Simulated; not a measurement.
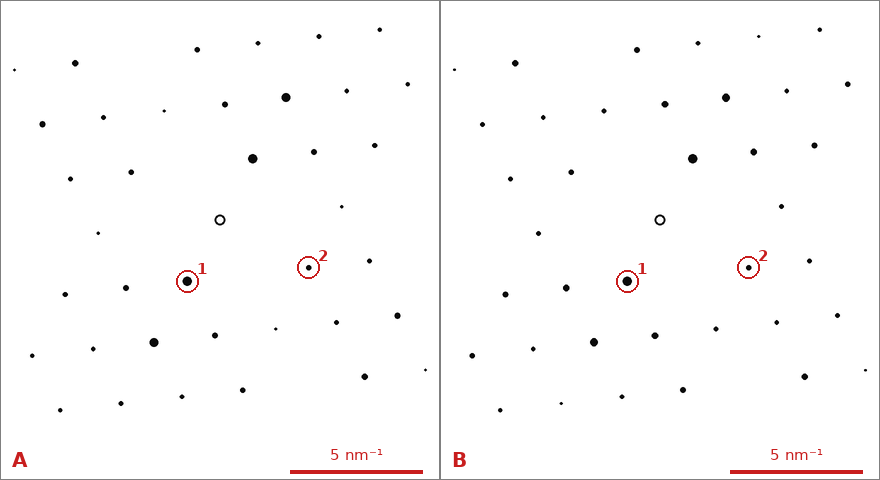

Kinematic electron diffraction patterns (200 kV, B = 0.5 Å², same scale) along [001] of the run's own cell, for the start and the end of one relaxation of GaF3 with DFT, PAW plane waves, pbe. k mesh 5×5×5. The start is a generated model structure, and the relaxation ends in the nearest stationary point of its symmetry, not necessarily the ground state. Spot 1 is -1 1 0 and spot 2 is -1 -1 0 in both.

Start structure:

```
CELL_PARAMETERS angstrom
5.21452 0.00000 0.00000
-2.60726 4.51591 0.00000
-2.60726 1.50530 4.61908
ATOMIC_POSITIONS crystal
Ga 0.00000 0.00000 0.00000
Ga 0.50000 0.50000 0.50000
F 0.85840 0.75000 0.75000
F 0.25000 0.35840 0.75000
F 0.64160 0.14160 0.75000
F 0.14160 0.25000 0.25000
F 0.75000 0.64160 0.25000
F 0.35840 0.85840 0.25000
```

Which pattern belongs to the start structure, and which to the relaxed one?

Answer. B is the start: its cell gives d(1) = 3.783 Å, d(2) = 2.607 Å and an angle of 90.0°. The spot positions hardly differ, so the intensities decide: those computed from the start structure match B, and A is the relaxed structure.

Name reflections whose intensity changes strongly on relaxation.

Answer. 1 -2 0 goes from 25 to 13 % of the strongest spot.

What did the relaxation do to the structure and the energy?

Answer. The cell was held fixed; with the mean shift removed, the atoms moved by up to 0.18 Å relative to the cell (F most); the space group stayed R-3c (No. 167); the free energy fell by 22 meV an atom.

The run behind this (8 atoms in its input) took 49 s (wall time) on 2 threads (processor not recorded). Command: `dft run input.yaml --threads 2 --pin off --max-ram 2560MiB --backend cpu --events-out ev --progress --plain --runs-dir out`. The program was a development build.
